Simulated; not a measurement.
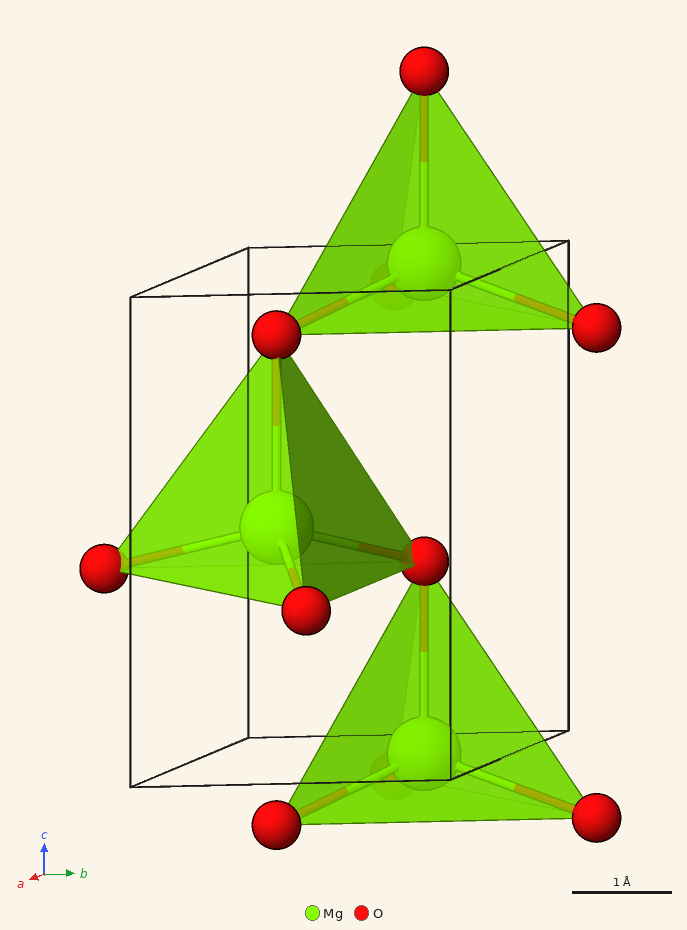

The image is a polyhedral drawing of a crystal, viewed slightly off an axis. The unit cell is drawn as a box. Some atoms of the next cells are drawn as well.

MgO, a = 3.222 Å, b = 3.272 Å, c = 5.034 Å, α = 90.00°, β = 90.00°, γ = 119.50°. Strictly the space group is Cmc2_1 (No. 36, within 0.01 Å). It is a distorted form of a primitive hexagonal structure, space group P6_3mc (No. 186) within 0.25 Å: wurtzite. The structure was taken from a structure type filled with these elements by a generator (whether the compound takes this form wasn't checked). The cell was then strained or its atoms displaced on purpose. A calculation with the program used it as input.

This one geometry was computed with an electronic-structure code (DFT, plane waves, PAW) at three levels of theory: HSE06, r2SCAN and PBE. It was relaxed with r2SCAN and then strained.

Which level gives the highest pressure at this volume, and what does that say about its equilibrium volume?

Answer. Highest: PBE (6.8 GPa), which points to the largest equilibrium volume. Lowest, with the smallest volume: HSE06 (2.8 GPa) and r2SCAN (2.8 GPa). Levels within 0.5 GPa of each other can't be told apart.

How does the band gap change with the level of theory?

Answer. PBE: a gap of 3.70 eV, direct; r2SCAN: a gap of 4.38 eV, direct; HSE06: a gap of 5.32 eV, direct.

Collect the results in a table.

Answer.
| level | cutoff (eV) | k-mesh of the run's cell | gap (eV) | pressure (GPa) |
| --- | --- | --- | --- | --- |
| HSE06 | 420 | 6×6×4 | 5.32 | 2.8 |
| r2SCAN | 500 | 12×12×6 | 4.38 | 2.8 |
| PBE | 420 | 12×12×6 | 3.70 | 6.8 |

Gaps are taken on the k-mesh, the band path or extra points of each run.

Wall time of the runs with 4 atoms in the input: PBE single point, 4.8 s; r2SCAN single point, 11 s; HSE06 single point, 26 s. They ran on 4 threads of Arm Neoverse V1. Launch command: `dft run input.yaml --threads 4 --pin off --max-ram 4608MiB --backend cpu --events-out ev --progress --plain --runs-dir out`. Each time covers all that its run computed. The hosts were shared with other jobs. The program was a development build.
